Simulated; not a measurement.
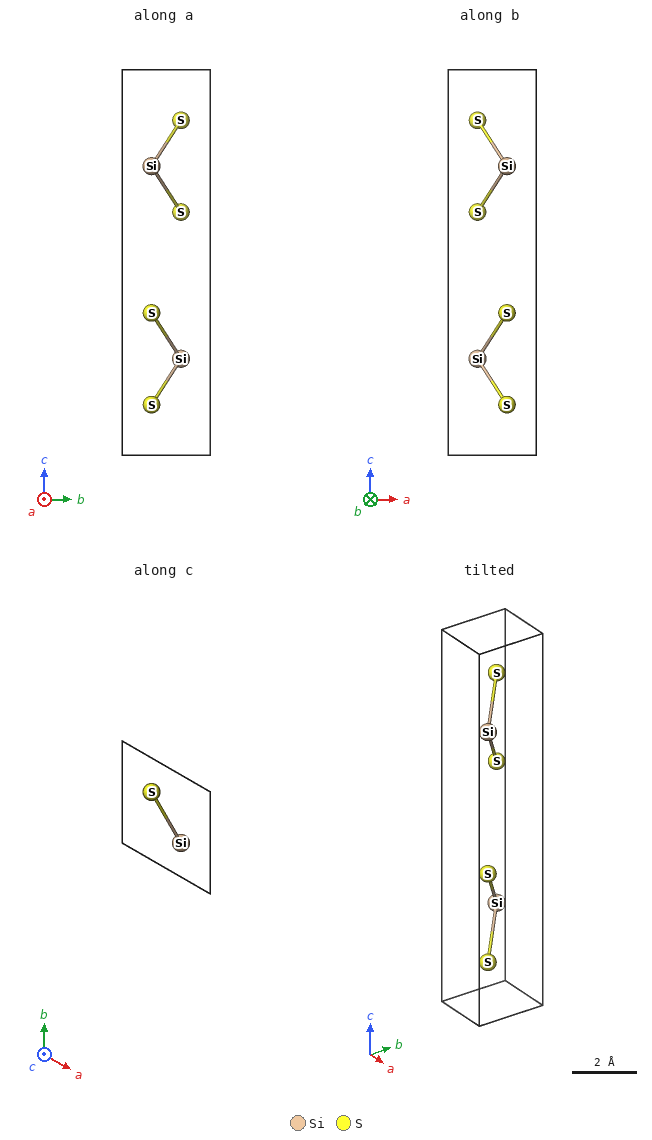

Structure drawing (ball-and-stick), viewed along the a axis, along the b axis, along the c axis and slightly off an axis. Thin lines show the conventional unit cell, with boundary atoms drawn in all their periodic places.

Lattice parameters: a = 3.2239 Å, b = 3.2239 Å, c = 12.1698 Å, α = 90.000°, β = 90.000°, γ = 120.000°.

Question: Give the structure in the form of a CIF with its space group and independent sites, with free fractional coordinates to two decimals.

Answer:
```cif
data_structure
_symmetry_space_group_name_H-M 'P 63/m m c'
_symmetry_Int_Tables_number 194
_cell_length_a 3.2239
_cell_length_b 3.2239
_cell_length_c 12.1698
_cell_angle_alpha 90.000
_cell_angle_beta 90.000
_cell_angle_gamma 120.000
_cell_volume 109.54
loop_
_atom_site_label
_atom_site_type_symbol
_atom_site_symmetry_multiplicity
_atom_site_Wyckoff_symbol
_atom_site_fract_x
_atom_site_fract_y
_atom_site_fract_z
_atom_site_occupancy
Si1 Si 2 c 0.3333 0.6667 0.25 1
S1 S 4 f 0.6667 0.3333 0.37 1
```

The cell started as a structure type filled with these elements by a generator (whether the compound takes this form wasn't checked). Earlier steps of the study may have refined or changed the cell and positions. It went into a calculation with the program.

Time and hardware: the r2SCAN+rVV10 single point behind this (6 atoms in its input) needed 17 s of wall time on 2 threads of Arm Neoverse V1, with a peak memory of 0.75 GiB. Launch command: `dft run input.yaml --threads 2 --pin off --max-ram 2211MiB --backend cpu --events-out ev --progress --plain --runs-dir out`. The host was shared with other jobs. The program was a development build.
